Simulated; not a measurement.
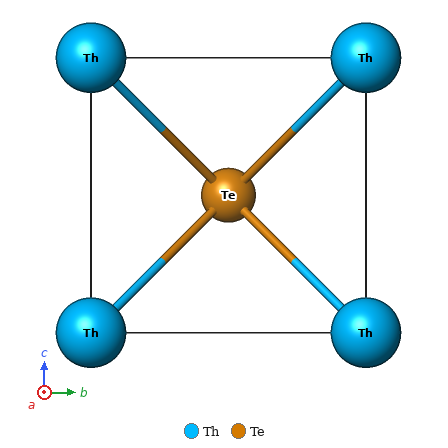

The structure above is drawn in ball-and-stick style and viewed along the a axis. Atoms at the boundary of the conventional unit cell (the box) are drawn once for each face, edge or corner they touch.

Size of the cell: a = 3.81 Å, b = 3.81 Å, c = 3.81 Å, α = 90.00°, β = 90.00°, γ = 90.00°.

The composition is ThTe.

Which atoms are bonded to Te?

Answer. Eight Th in a cubic arrangement at about 3.3 Å.

Describe the connectivity.

Answer. The bonds build a three-dimensional framework.

Source of the structure: a structure type known for this compound. The cell was then strained or its atoms displaced on purpose. A calculation with the program used it as input.

The PBEsol single point behind this (2 atoms in its input) took 0.42 s of wall time on 8 threads of Arm Neoverse V2, with a peak memory of 0.38 GiB. The host was shared, so the time is rough. The program was a development build.
